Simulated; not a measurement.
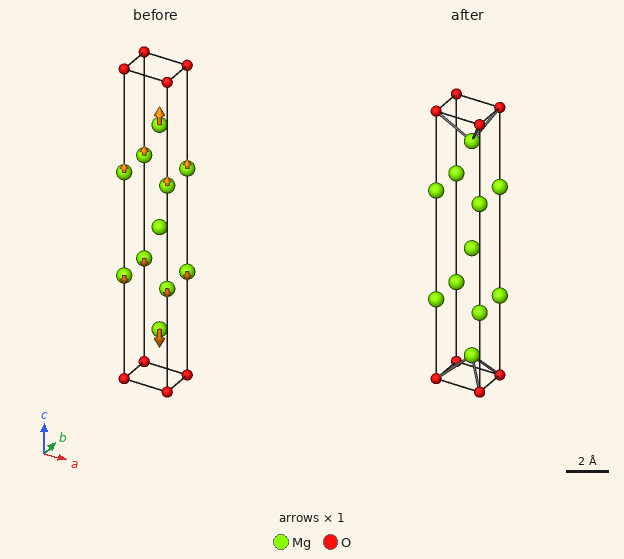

The structure of a crystal of Mg₅O (a generated structure, set up in P-6m2) (coarse preliminary run) before (left) and after (right) a relaxation, at one scale. The orange arrows give the displacements (the part carried along by the change of the cell is left out), at their true length.

Style: ball-and-stick. Shown: the cell of the calculation, from a free direction.

These are results of DFT PBE, scalar-relativistic, plane waves, PAW, not measurements. Set-up: plane-wave cutoff 420 eV; k-point mesh 6 × 6 × 1; occupations gaussian; smearing width 0.1 eV; collinear spin; cell and atoms relaxed; force threshold 0.04 eV/Å; at most 70 steps.

### What changed between the two?

After 9 accepted moves (10 points after the start) the energy has fallen by 941 meV per atom. The largest force component goes from 1.6 to 0.0055 eV/Å. The pressure goes from 0.06 to −0.08 GPa. The SCF was repeated once at an unchanged geometry on a basis and grid sized afresh for the cell, which shifted the energy by 0.5 meV per atom at most. The largest moves relative to the cell, 0.93 Å, are those of Mg atoms. O stays in place. The drawn cell changes as follows: a = b 3.070 → 3.098 Å (+0.9 %), c 15.363 → 13.269 Å (−13.6 %); the volume changes by −12.1 %. Among the contacts that change: Mg–Mg 5.216 → 2.644 Å, Mg–O 3.153 → 2.224 Å. New near contacts form: Mg–O (3.15 → 2.22 Å). The space group stays P-6m2 (No. 187). The program noted that the starting moments weren't kept.

The PBE cell relaxation behind this (6 atoms in its input) took 89 s of wall time on one thread of Intel Xeon Platinum 8259CL (Skylake/Cascade Lake), with a peak memory of 0.43 GiB. Command: `dft run input.yaml --threads 1 --pin off --max-ram 2560MiB --backend cpu --events-out ev --progress --plain --runs-dir out`. The host was shared with other jobs. The program was a development build.
